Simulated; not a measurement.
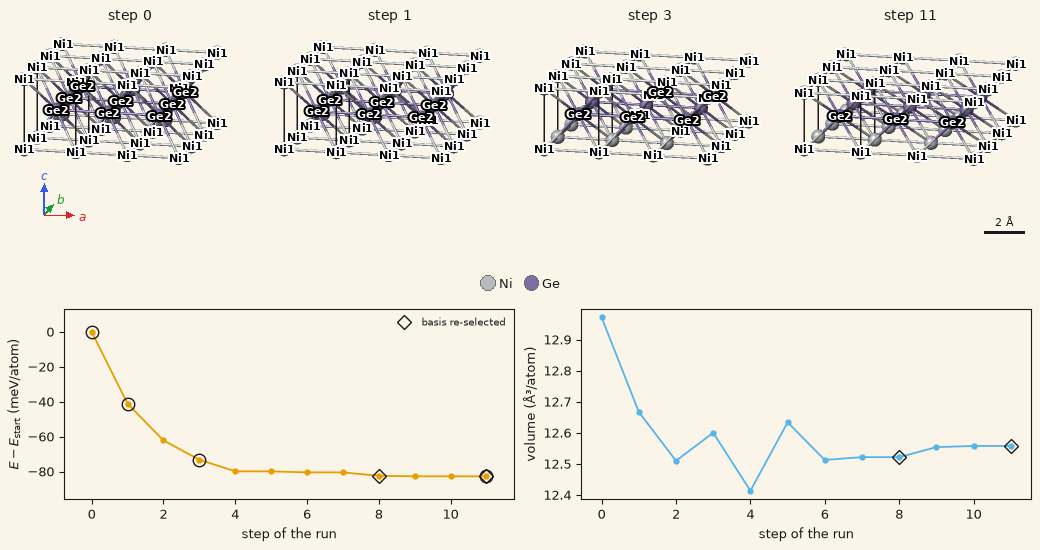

Frames of a relaxation of solid NiGe (built on the CuAu (L1_0) type), marked on the history of the run. A ball-and-stick model of the cell of the calculation, repeated 3 × 3 × 1 with one cell outlined, seen slightly off an axis.

Computed with DFT PBEsol, scalar-relativistic, plane waves, PAW. Settings: plane-wave cutoff 420 eV; k-point mesh 16 × 16 × 12; occupations gaussian; smearing width 0.1 eV; no spin polarisation; cell and atoms relaxed; force threshold 0.01 eV/Å; at most 80 steps.

Describe the path.

No atom moves by more than 0.005 Å relative to the cell. The drawn cell changes as follows: a = b 2.672 → 2.929 Å (+9.6 %), c 3.634 → 2.927 Å (−19.5 %); the volume changes by −3.2 %. Among the contacts that change: Ni1–Ni1 2.672 → 2.929 Å, Ge2–Ge2 2.672 → 2.929 Å, Ni1–Ge2 2.621 → 2.536 Å. The space group (tolerance 0.01 Å) goes from P4/mmm (No. 123) to Pm-3m (No. 221). Over 9 accepted moves (11 points after the start) the energy falls by 82.7 meV per atom. All forces vanish by symmetry, so only the cell relaxes. Pressure: −4.60 GPa at the start and 0.00 GPa at the end. The SCF was repeated twice at an unchanged geometry on a basis and grid sized afresh for the cell, which shifted the energy by 2.0 meV per atom at most. Energy changes below include the shifts from bases selected anew. From step 0 to 1: volume −2.3 %, energy −41.1 meV per atom. From step 1 to 3: volume −0.5 %, energy −32.1 meV per atom. From step 3 to 11: volume −0.3 %, energy −9.5 meV per atom.

```csv
step,"E − E(0), meV/atom","pressure, GPa","volume, Å³/atom",note
0,0.00,-4.60,12.971,
1,-41.14,-1.53,12.667,
2,-62.14,0.49,12.510,
3,-73.24,-0.60,12.600,
4,-79.87,1.50,12.413,
5,-79.89,-1.46,12.634,
6,-80.48,0.12,12.513,
7,-80.48,0.00,12.522,
8,-82.43,0.46,12.522,"same geometry, new basis"
9,-82.73,0.05,12.554,
10,-82.73,0.00,12.558,
11,-82.74,0.00,12.558,"same geometry, new basis"
```

A run of the PBEsol cell relaxation behind this (2 atoms in its input) took 80 s of wall time on one thread of Intel Xeon Platinum 8488C (Sapphire Rapids), with a peak memory of 0.51 GiB. Launch command: `dft run input.yaml --threads 1 --pin off --max-ram 2560MiB --backend cpu --events-out ev --progress --plain --runs-dir out`. The host was shared with other jobs. The program was a development build.
